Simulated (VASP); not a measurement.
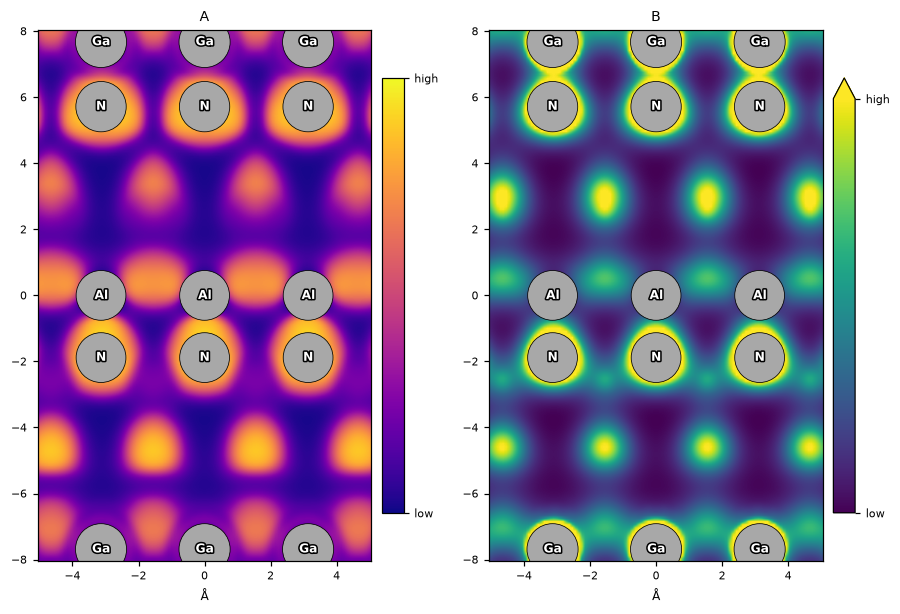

AlGaN2: 2 fields on the (100) plane of the conventional cell, with unlabelled colour scales. Grey discs cover the atomic cores.

Space group R3m; a generated structure, not necessarily the stable one; computed pressure about 4 GPa in this cell.

All numbers below come from Kohn-Sham DFT of a periodic cell, PBE-based global hybrid, VASP PAW PBE potentials, recommended (VASP 6.6.1).

> Match the panels to the quantities (electron localisation function and valence pseudo-density).

Panel A: electron localisation function. Panel B: valence pseudo-density. From the grid: Al–N (1.88 Å): ρ at the midpoint is about 0.7 e/Å³; the ELF peaks at about 0.90 between the atoms: a shared but strongly polarised pair. Ga–N (1.96 Å): the density is about 0.72 e/Å³ at the midpoint; the ELF peaks at about 0.85 in the valence shell of N, 0.6 Å from its nucleus, and is about 0.55 at the midpoint.

The VASP run behind this (4 atoms in its input) needed 22 min of wall time on one MPI rank of Intel Xeon 6975P-C (Granite Rapids). Command: `mpirun -np 1 vasp_std > vasp.out`. The host was shared with other jobs.
